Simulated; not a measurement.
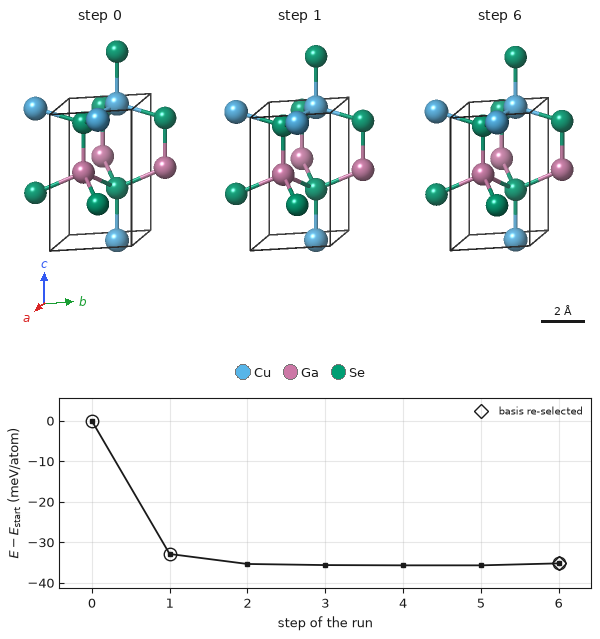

Frames of a relaxation of a crystal of GaCuSe₂ (a generated structure, set up in P3m1), marked on the history of the run. The picture is a ball-and-stick view of the cell of the calculation, seen slightly off an axis.

Theory: DFT, LDA, plane waves, PAW.

The input:
```yaml
crystal:
  lattice:
    - [4.0223552255, 0.0, 0.0]
    - [-2.0111776128, 3.4834618083, 0.0]
    - [0.0, 0.0, 6.5593958388]
  atoms:
    - { symbol: Cu, position: [0.3333333333, 0.6666666667, -0.0232116965] }
    - { symbol: Ga, position: [0.6666666667, 0.3333333333, 0.5254650992] }
    - { symbol: Se, position: [0.3333333333, 0.6666666667, 0.3589872041] }
    - { symbol: Se, position: [0.6666666667, 0.3333333333, 0.8887593932] }
kpoints:
  mp_grid: { grid: [6, 6, 4] }
hamiltonian:
  xc: lda
scf:
  occupations: { method: fermi_dirac, width: 0.02 }
relax:
  f_tol: 0.005
  cell: {}
output:
  write_density: true
  write_potential: true
  elf: true
  volumetric_format: npy
```

Run as
```bash
dft run input.yaml --threads 2 --pin off --max-ram 2211MiB --backend cpu --events-out ev --progress --plain --runs-dir out
```

Describe the path.

Answer. Cu1 moves most relative to the cell: 0.025 Å along +c. Largest moves by element: Cu 0.025 Å, Se 0.019 Å, Ga 0.009 Å. The volume changes by −8.6 %, with a = b 4.022 → 3.900 Å (−3.0 %), c 6.559 → 6.379 Å (−2.8 %). Among the contacts that change: Cu1–Se3 2.507 → 2.394 Å, Ga2–Se3 2.566 → 2.494 Å, Cu1–Se4 2.393 → 2.326 Å, Ga2–Se4 2.383 → 2.329 Å. The space group stays P3m1 (No. 156). After 5 accepted moves (6 points after the start) the energy has fallen by 35.2 meV per atom. The largest force component goes from 0.058 to 0.0012 eV/Å. The pressure goes from −5.24 to 0.00 GPa. At 1 point the geometry stayed and the basis and grid were re-selected for the new cell (energy shift of 0.5 meV per atom at most each time). Energy changes below include the shifts from bases selected anew. From step 0 to 1: Ga2 moves most (0.02 Å), volume −6.8 %, energy −32.9 meV per atom. From step 1 to 6: Se3 moves most (0.03 Å), volume −1.9 %, energy −2.3 meV per atom.

The LDA relaxation behind this (4 atoms in its input) took 8.8 s (wall time) on 2 threads of AMD EPYC 9R45 (Zen 5), with a peak memory of 0.45 GiB. The host was shared with other jobs. The program was a development build.
